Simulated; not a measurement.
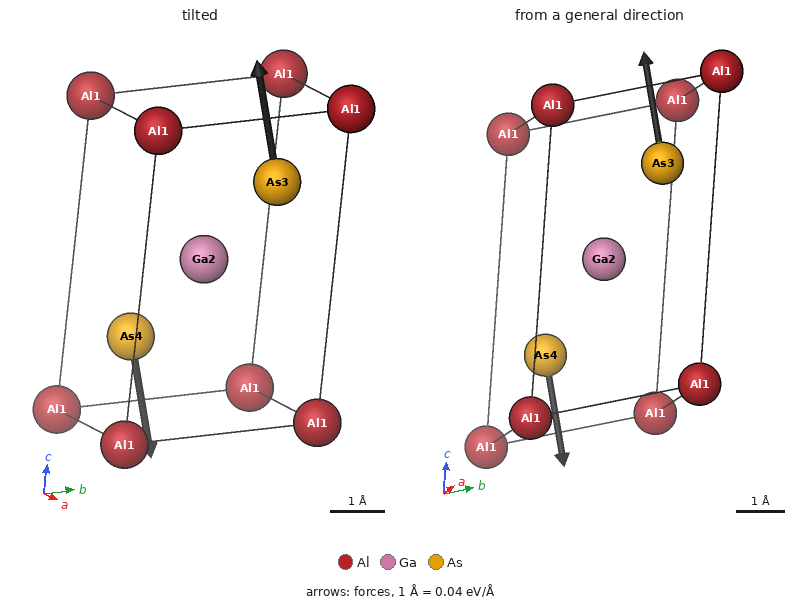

The crystal in a spheres-only representation, seen slightly off an axis and from a general direction. The cell (the run's own, in a reduced setting) is drawn as a box. The arrows are the computed forces on the atoms.

System: AlGaAs2. Setup: DFT, PBE with spin-orbit coupling, plane waves, PAW; plane-wave cutoff 420 eV, k-points about 0.25 Å⁻¹ apart, Fermi-Dirac smearing of 0.02 eV, no moments seeded, so the run stays non-magnetic, spinor wavefunctions.

Is the structure at rest?

Answer. No. The atoms still feel forces of up to about 0.079 eV/Å, above a usual threshold of 0.01 to 0.03 eV/Å.

Where does the largest force act?

Answer. As3 and As4, about 0.079 eV/Å.

Provenance: a structure type filled with these elements by a generator (whether the compound takes this form wasn't checked). Earlier steps of the study may have refined or changed the cell and positions. It was run through an electronic-structure code as a DFT input.

Timing: the run behind this (4 atoms in its input) took 28 s (wall time) on 2 threads of Arm Neoverse V2. Launch command: `dft run input.yaml --threads 2 --pin off --max-ram 2211MiB --backend cpu --events-out ev --progress --plain --runs-dir out`. The host was shared, and the program was a development build.
